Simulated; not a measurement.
```
Re
1.0
     2.43819    0.00000    0.00000
     0.00000    2.43700    0.00000
     0.00000    0.00000   23.80000
Re
1
Cartesian
  1.2191 1.2185 7.0001
```

A structure generated by program, which may or may not match a known phase; the program warned that a starting moment wasn't kept; spin-polarised, but the moments vanished.

Method: DFT PBE, scalar-relativistic, plane waves, PAW.

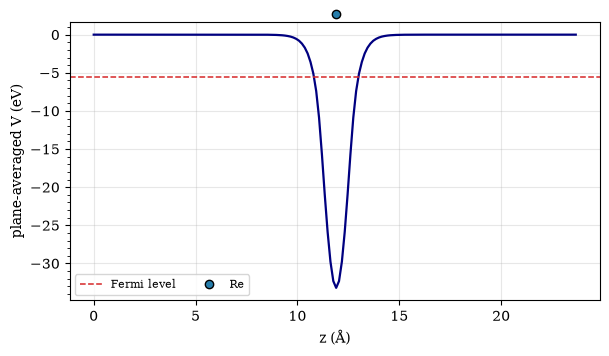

Re. Plane average of the electrostatic potential energy of an electron across the slab. Circles mark the heights of the atoms.

**How far below the vacuum level is the Fermi level?**

The potential is flat in the vacuum, 5.59 eV above the Fermi level; this is the work function, the same on both faces.

**How thick is the slab, and how wide the vacuum?**

The outermost nuclei are 0.0 Å apart, in 1 atomic plane; the rest of the cell's height, 23.8 Å, is vacuum.

Run time: the PBE cell relaxation behind this took 3.6 min of wall time on one thread of Arm Neoverse V2, with a peak memory of 0.72 GiB. The host was shared, and the program was a development build.
